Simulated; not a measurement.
One cell, run at 5 values of the plane-wave cutoff (density cutoff scaled with it).
System: Sr (P6_3/mmc, 2 atoms in the cell).
Method: DFT, PBE, PAW with the program's default frozen-core files, scalar-relativistic; 11×11×6 k-mesh, Fermi–Dirac smearing of 0.08 eV.
ΔE is the free energy less its value at the largest setting, 350 eV.
Dashed lines or grey bands mark the tolerance: 1 meV/atom.
Values: 150 eV, 200 eV, 250 eV, 300 eV and 350 eV.

How do the results converge (to 1 meV/atom)?

Answer. The free energy at the last setting but one, 300 eV, is still more than 1 meV/atom from the largest setting's value, so the scan doesn't show it converged. It is off by 2500 meV/atom at 150 eV, 39 meV/atom at 250 eV and 2.3 meV/atom at 300 eV (always above it). The smaller bases give higher energies, which fall towards the limit as the basis grows.

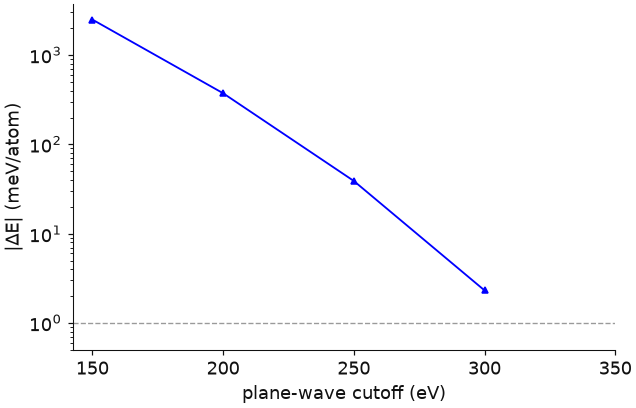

Run times: 5 timed runs behind this (inputs of 2 atoms) took 1.7 to 3.6 s of wall time each (median 2.4 s), on one thread (processor not recorded). The program was a development build.
